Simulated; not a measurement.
Structure (in its standard cell), coordinates from a relaxation with the program, DFT PBE, scalar-relativistic, plane waves, PAW; the starting structure was generated, so it need not be a known form of this composition:

```
Pt
1.0
     2.75740    0.00000    0.00000
    -1.37870    2.38798    0.00000
     0.00000    0.00000    4.78483
Pt
2
Direct
  0.33333 0.66667 0.75000
  0.66667 0.33333 0.25000
```

Q: Predict the [101] zone-axis pattern (100 kV, kinematic, B = 0.8 Å²).

A: The spots form a centred rectangular net whose two shortest vectors correspond to d = 2.39 Å and 2.14 Å, 63.4° apart. They are 0 1 0 and 1 0 -1. The pattern has symmetry 2mm. A glide plane extinguishes reflections such as 1 -2 -1, 1 1 -1.

Strongest reflections with d > 0.80 Å, one of each family (|F|² from tabulated Gaussian fits of the electron scattering factors, times a small damping for the curvature of the Ewald sphere):

```
    hkl  d (Å)  I (strongest = 100)
 1 0 -1  2.137                  100
  0 1 0  2.388                   39
2 -1 -2  1.195                   38
 1 2 -1  0.887                   11
  0 2 0  1.194                    9
 2 0 -2  1.068                    7
```

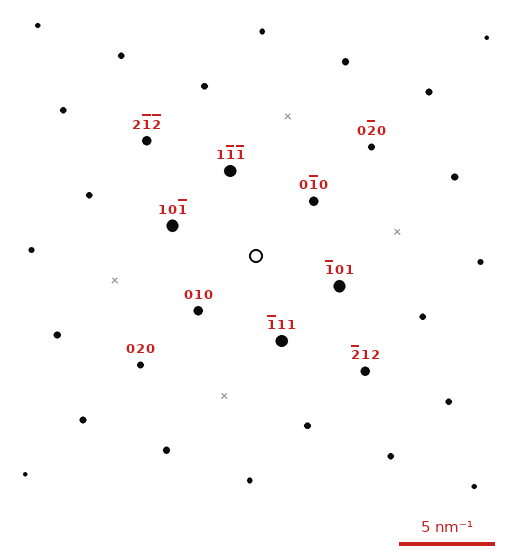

Calculated pattern, seen from the source side with [101] pointing towards the source; crosses mark the places of extinct reflections.

The PBE cell relaxation behind this (2 atoms in its input) took 26 s of wall time on 2 threads (processor not recorded). The program was a development build.
